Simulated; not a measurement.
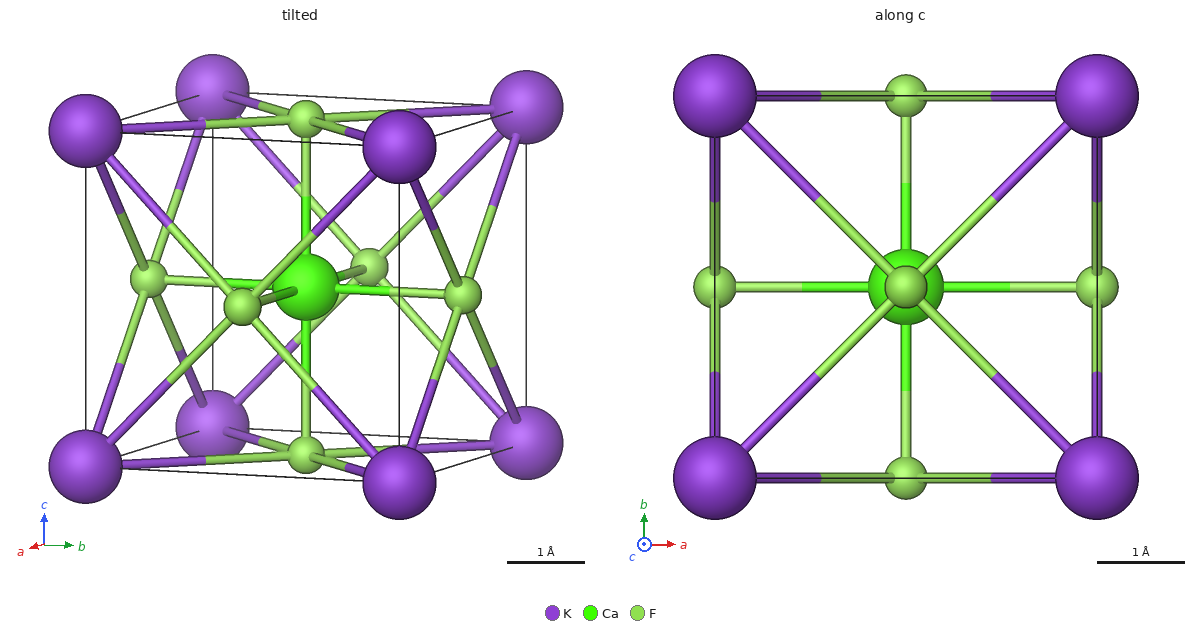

Shown here is a ball-and-stick view of the crystal, taken slightly off an axis and along the c axis. Lines trace the edges of the conventional unit cell.

KCaF3, cubic perovskite, space group Pm-3m (No. 221), a = 4.416 Å, b = 4.416 Å, c = 4.416 Å, α = 90.00°, β = 90.00°, γ = 90.00°. The starting point was a structure type filled with these elements by a generator (whether the compound takes this form wasn't checked). Earlier steps of the study may have refined or changed the cell and positions. The program was used for an electronic-structure calculation on it.

This one geometry was computed with an electronic-structure code (DFT, plane waves, PAW) at three levels of theory: PBE, r2SCAN and HSE06. It was relaxed beforehand with r2SCAN.

Question: Which level gives the highest pressure at this volume, and what does that say about its equilibrium volume?

Answer: Highest: PBE (2.1 GPa), which points to the largest equilibrium volume. Lowest, with the smallest volume: r2SCAN (0.0 GPa). Levels within 0.5 GPa of each other can't be told apart.

Question: How does the band gap change with the level of theory?

Answer: PBE: a gap of 6.35 eV, indirect; r2SCAN: a gap of 7.14 eV, indirect; HSE06: a gap of 8.38 eV, indirect.

Question: Collect the results in a table.

Answer:
| level | cutoff (eV) | k-mesh of the run's cell | gap (eV) | pressure (GPa) |
| --- | --- | --- | --- | --- |
| PBE | 420 | 6×6×6 | 6.35 | 2.1 |
| r2SCAN | 500 | 6×6×6 | 7.14 | 0.0 |
| HSE06 | 420 | 4×4×4 | 8.38 | 1.0 |

Gaps are taken on the k-mesh, the band path or extra points of each run.

Wall time of the runs with 5 atoms in the input: PBE single point, 1.6 s; r2SCAN single point, 4.7 s; HSE06 single point, 35 s. They ran on 2 threads (processor not recorded). This isn't a like-for-like benchmark. The program was a development build.
